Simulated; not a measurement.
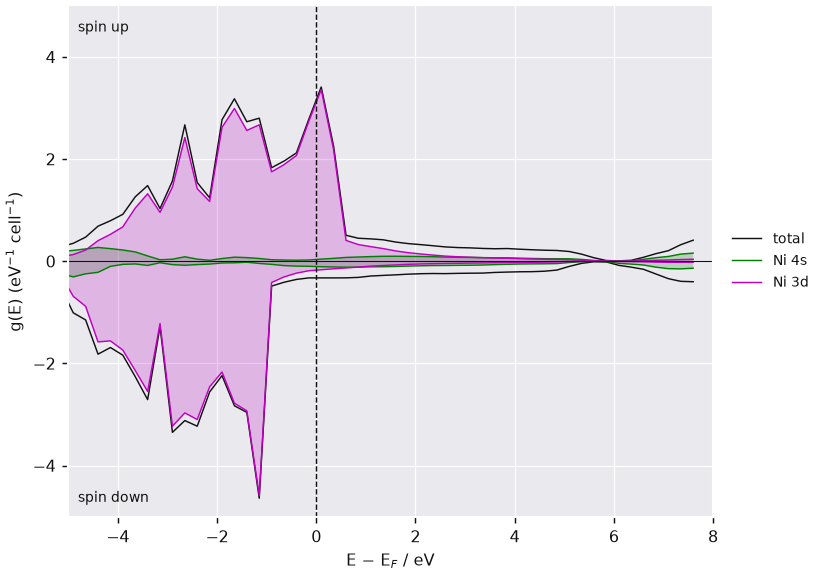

Density of states. Energies are counted from the Fermi level. The partial curves are projected on Löwdin-orthogonalised atomic shells; they sum to less than the total at higher energies, where shells without a projector contribute. Spin-down states are drawn negative.

System: Ni, space group P-1 (No. 2), 2 atoms in the cell, a cell with substituted atoms.

```cif
data_structure
_symmetry_space_group_name_H-M 'P-1'
_symmetry_Int_Tables_number 2
_cell_length_a 2.4849
_cell_length_b 2.5249
_cell_length_c 4.1274
_cell_angle_alpha 87.254
_cell_angle_beta 88.184
_cell_angle_gamma 61.905
_cell_volume 22.82
loop_
_atom_site_label
_atom_site_type_symbol
_atom_site_symmetry_multiplicity
_atom_site_Wyckoff_symbol
_atom_site_fract_x
_atom_site_fract_y
_atom_site_fract_z
_atom_site_occupancy
Ni1 Ni 2 i 0.16023 0.65360 0.75035 1
```

Level of theory: DFT with r2SCAN, PAW plane waves, spin-polarised, 8×8×5 k mesh, Fermi-Dirac smearing of 0.1 eV.

What is the density of states at the Fermi level?

It is a metal. The density of states at the Fermi level is about 3.4 per eV and cell (mean within 0.25 eV), or 1.7 per atom.

Where is the centre of the Ni 3d band?

Over the range shown, the centre of the Ni 3d weight lies 1.8 eV below the Fermi level, and about 90 % of the shell is filled. The centres of the two spins are 1.2 eV apart (the exchange splitting).

How spin-polarised are the states at the Fermi level?

At the Fermi level spin up gives about 3.1 and spin down about 0.33 states per eV, a polarisation (up − down)/(up + down) of about 0.8.

Which states dominate at the Fermi level?

By projected weight, the states within 0.3 eV of the Fermi level are Ni 3d almost alone.

The structure was built from a prototype or by substitution, so it need not be a known phase. Some starting moments didn't survive the run. The cell is at −13 GPa in this functional.

Cost: the run behind this (2 atoms in its input) took 3 min (wall time) on one thread (processor not recorded). The program was a development build.
